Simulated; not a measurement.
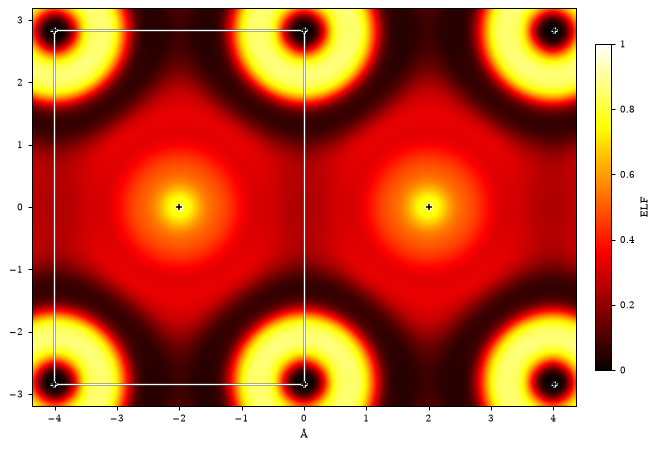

The electron localisation function on a plane through atoms (crosses mark nuclei in the plane).

These are results of DFT PBE, scalar-relativistic, plane waves, PAW, not measurements.

Candidates:
A. YTl, a = 3.80 Å, b = 3.80 Å, c = 3.80 Å, α = 90.00°, β = 90.00°, γ = 90.00°. Space group Pm-3m; a generated structure, not necessarily the stable one; built by placing these elements on a known structure type.
B. SrHg, a = 4.02 Å, b = 4.02 Å, c = 4.02 Å, α = 90.00°, β = 90.00°, γ = 90.00°. Space group Pm-3m; a generated structure, not necessarily the stable one; built by placing these elements on a known structure type.
C. CeO₂ (slab), a = 3.86 Å, b = 3.86 Å, c = 26.04 Å, α = 90.00°, β = 90.00°, γ = 120.00°. Built by placing these elements on a known structure type; computed without spin polarisation; no Hubbard U on the f states and no spin–orbit coupling.

**Which candidate gave the map?**

Candidate B: SrHg on the (011̄) plane of the conventional cell, which holds Sr and Hg. Sr–Hg (3.48 Å): the ELF is about 0.15 at the midpoint: no shared electron pair shows on this line.

Wall-clock times: PBE cell relaxation (2 runs, 2 atoms), 9.7 to 11 s each on 2 threads of Arm Neoverse V1; PBE single point (12 atoms), 33 s on 8 threads of Intel Xeon Platinum 8559C (Emerald Rapids). The times give a sense of scale, and aren't a controlled comparison. The hosts were shared, so the times are rough. The program was a development build.
